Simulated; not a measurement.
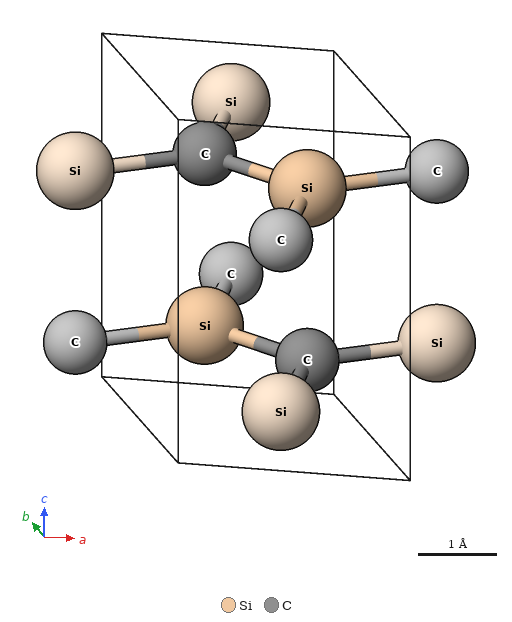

*The input geometry (ball-and-stick view of the cell of the calculation, seen at an oblique angle; neighbours outside the cell are drawn fainter).*

**SiC: single-point calculation**

The run: single-point calculation of SiC (P6₃/mmc, 4 atoms in the cell). Method and program: DFT, PBE, plane waves, PAW, no spin polarisation.

The structure was built on a prototype by a generator. The geometry comes from this level: r2SCAN (a point of a series of volumes). It belongs to a series of runs on one base structure; here: volume -8%.

**The input**
```yaml
crystal:
  lattice:
    - [3.051336508, 0.0, 0.0]
    - [-1.525668254, 2.6425349314, 0.0]
    - [0.0, 0.0, 4.797511692]
  atoms:
    - { symbol: Si, position: [0.3333333333, 0.6666666667, 0.25] }
    - { symbol: Si, position: [0.6666666667, 0.3333333333, 0.75] }
    - { symbol: C, position: [0.6666666667, 0.3333333333, 0.25] }
    - { symbol: C, position: [0.3333333333, 0.6666666667, 0.75] }
kpoints:
  mp_grid: { grid: [6, 6, 2] }
hamiltonian:
  xc: pbe
scf:
  occupations: { method: fermi_dirac, width: 0.02 }
  n_extra_bands: 5
output:
  forces: true
  stress: true
  eigenvalues: true
basis:
  ecutwfc: 260
```

Run as:
```bash
dft run input.yaml --threads 2 --pin off --max-ram 2764MiB --backend cpu --events-out ev --progress --plain --runs-dir out
```

**Log**
```
Warning: basis.ecutwfc = 260 eV is below the records' recommended 420 eV, and the density's cutoff is lower with it unless basis.ecutrho_ratio is high enough to keep the records' density cutoff: compare with a run at a higher cutoff
scf.n_extra_bands = 5 over 8 filled bands (N_el = 16.0): the run solves 13 bands
Engine: dft, aarch64-unknown-linux-gnu
Pseudopotentials: kind: paw
Pseudopotential: Si, paw, valence charge 4, recommended cutoff 420 eV (normal), Si.paw
Pseudopotential: C, paw, valence charge 4, recommended cutoff 420 eV (normal), C.paw
Functional definition: PBE
  parameter kappa = 0.804
  parameter beta = 0.06672455060314922
  exchange = pbe_x(kappa = kappa, mu = beta*pi^2/3)
  correlation = pbe_c(beta = beta)
Crystal: 4 atoms, lattice volume = 38.684 Å³
Basis set: ecut = 260 eV, 379 PW (Γ), exchange–correlation on 36×36×54 points (8 copies of the dense FFT grid, shifted against one another)
Bands: 13, of which v1, the nominal top of the filled ones, is band 8 counted from 1 (7 counted from 0)
Symmetry: 24 space group operations
Space group: P63/mmc (ITA 194), of the structure as read, at distance tolerance 3.4e-5 Å
k-points: 14 of 72
Non-local potential: Si, projectors of the file, l = 0: 2, l = 1: 2, l = 2: 2
Non-local potential: C, projectors of the file, l = 0: 2, l = 1: 2, l = 2: 1
PAW form: soft (Blöchl's): semilocal exchange-correlation on the pseudo side does not see the compensation charge
PAW one-centre angular grid: Si, 110 points (default); XC on 64 Gauss nodes
PAW one-centre angular grid: C, 110 points (default); XC on 64 Gauss nodes
Initial density: superposition of atomic densities (neutral atoms: chi_scale 0, normalization atom), corrected by the library's trained network
Initial wavefunctions: pseudopotential atomic-orbital guess
Functional: x = pbe(κ = 0.804, μ = 0.2195149727645171), c = pbe(β = 0.06672455060314922)
SCF iter   1: F=—  HF=-1771.293004 eV  |F-HF|=—  |Δ(HF+E_count)|=         —  Δρ=1.47e-2  dr2=2.13e-2  ethr=1.77e-3  ⟨swp⟩=5.9  Hψ=1220  notcnv=0
preconditioner: auto → none  [insulator: Δε(μ)=0.393 eV  Ē_g=12.813 eV  σ=0.020 eV  W_gap=0.67  n_scr=2 (ndim 8)  ℏωp=23.9 eV  f_vac=0.000  D(μ)=0.94/eV (n_scr^D=2)  ε∞_Penn≈4.5]
SCF iter   2: F=—  HF=-1771.298328 eV  |F-HF|=—  |Δ(HF+E_count)|=   5.32e-3  Δρ=6.87e-3  dr2=3.65e-3  ethr=1.33e-4  ⟨swp⟩=2.6  Hψ=398  notcnv=0  defer=13
SCF iter   3: F=—  HF=-1771.301245 eV  |F-HF|=—  |Δ(HF+E_count)|=   2.92e-3  Δρ=9.93e-4  dr2=1.01e-4  ethr=2.28e-5  ⟨swp⟩=3.0  Hψ=336  notcnv=0  defer=13
SCF iter   4: F=—  HF=-1771.301335 eV  |F-HF|=—  |Δ(HF+E_count)|=   8.99e-5  Δρ=7.24e-5  dr2=6.20e-7  ethr=6.31e-7  ⟨swp⟩=2.0  Hψ=274  notcnv=0  defer=13
SCF iter   5: F=—  HF=-1771.301733 eV  |F-HF|=—  |Δ(HF+E_count)|=   3.99e-4  Δρ=1.31e-5  dr2=3.36e-8  ethr=6.25e-10  ⟨swp⟩=6.5  Hψ=974  notcnv=0
SCF iter   6: F=-1771.301733 eV  HF=-1771.301733 eV  |F-HF|=3.02e-11  |Δ(HF+E_count)|=   5.55e-9  Δρ=1.83e-6  dr2=7.63e-10  ethr=2.10e-10  ⟨swp⟩=1.8  Hψ=578  notcnv=0
SCF 1 converged in 6 iterations: F = -1771.301733 eV  dr2 = 7.63e-10
  greatest PAW one-centre occupation: 0.661 electrons in one spin orbital (limit 2), on the C atom at site 3 (counted from 0), in its partial waves of l = 0
```

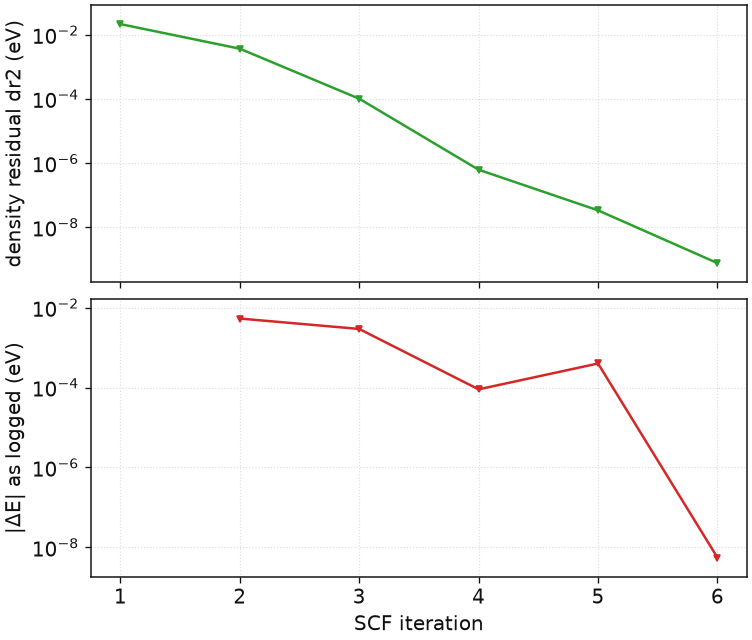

*Convergence of the self-consistent field: density residual dr2 and size of the energy change against the SCF iteration.*

The residual falls at every step.

```
SCF converged after 6 iterations
Free energy (F): -1771.301733 eV
Harris-Foulkes:  -1771.301733 eV  (|F-HF|=3.02e-11)
Internal energy: -1771.300494 eV  (E = F + TS)
E sigma→0 (E₀):  -1771.301114 eV
Entropy (-TS):   -0.001239 eV (-0.310 meV/atom)
Fermi energy:    12.835561 eV
--- Per-component energies (eV) ---
  E_band       = 68.993886
  E_kinetic    = 281.585125
  E_local      = -202.822650  (includes V_loc(G=0)·N_el)
  E_nonlocal   = 102.724047
  E_hartree    = 64.255113
  E_xc         = -214.519292
  E_vxc        = -223.268836  (∫ρ·V_xc dr)
  E_paw        = -1223.596905  (= ΣΔE_a)
  E_vpaw       = -17.734677  (= ΣTr[D̂ρ^β])
  E_aug_tail   = 0.000401  (compensation charges beyond the density's cutoff)
  E_ewald      = -578.926333
  E_smearing   = -0.001239  (= −TS)
  E_closure    = 0.000000  (closes the sum)
  Σ components = -1771.301733   (vs F -1771.301733, Δ=0.00e0)
--- Forces (eV/Å), atoms counted from 1 ---
  atom   1  Si     0.00000000     0.00000000     0.00000000
  atom   2  Si    -0.00000000    -0.00000000     0.00000000
  atom   3  C      0.00000000    -0.00000000     0.00000000
  atom   4  C      0.00000000     0.00000000     0.00000000
  max |Σ_I F_I| component: 3.24e-17 eV/Å
--- Stress (GPa, compression-positive) ---
       37.392654       0.000000       0.000000
       -0.000000      37.392654       0.000000
        0.000000       0.000000      10.075207
  P = ⅓ Tr σ = 28.2868 GPa (282.868 kbar)
--- Band table (eV; the first three rows and the last of 14) ---
  k-point 0: bands = ["-5.6882", "-1.8657", "2.4332", "8.2430", "8.2430", "9.5710", "9.5710", "12.8661", "15.0782", "17.0808", "17.0808", "17.1534", "19.1116"]
  k-point 1: bands = ["-4.3698", "-4.3698", "7.2565", "7.2565", "8.9111", "8.9111", "8.9111", "8.9111", "16.4151", "16.4151", "17.6762", "17.6762", "17.6762"]
  k-point 2: bands = ["-5.1962", "-1.4508", "2.9510", "6.1650", "7.6138", "8.2110", "9.3091", "12.4119", "15.0954", "17.1674", "17.7310", "17.9269", "18.4945"]
  k-point 13: bands = ["-0.5810", "-0.5810", "2.2106", "2.2106", "4.1305", "4.1305", "10.4236", "10.4236", "14.4835", "14.4835", "17.8046", "17.8046", "21.2880"]
```

**Results in brief**

- outcome: converged
- space group (tolerance 0.01 Å): P6₃/mmc (194)
- electrons treated: 16
- free energy: −1771.3017 eV
- Fermi energy: 12.836 eV
- band gap: none (metallic)
- pressure: 28.29 GPa
- largest force (length of the vector): under 0.001 eV/Å
- hardware: 2 threads of Arm Neoverse V1, 24 GiB of memory available, shared host
- peak memory: 0.24 GiB

**Remarks**

The program warns: the cutoff is below the recommended one. The k-point mesh may be coarse for a cell of this size, so the results may not be converged.

The PBE single point behind this (4 atoms in its input) took 0.35 s (wall time) on 2 threads of Arm Neoverse V1. The machine was shared, and the program was a development build.
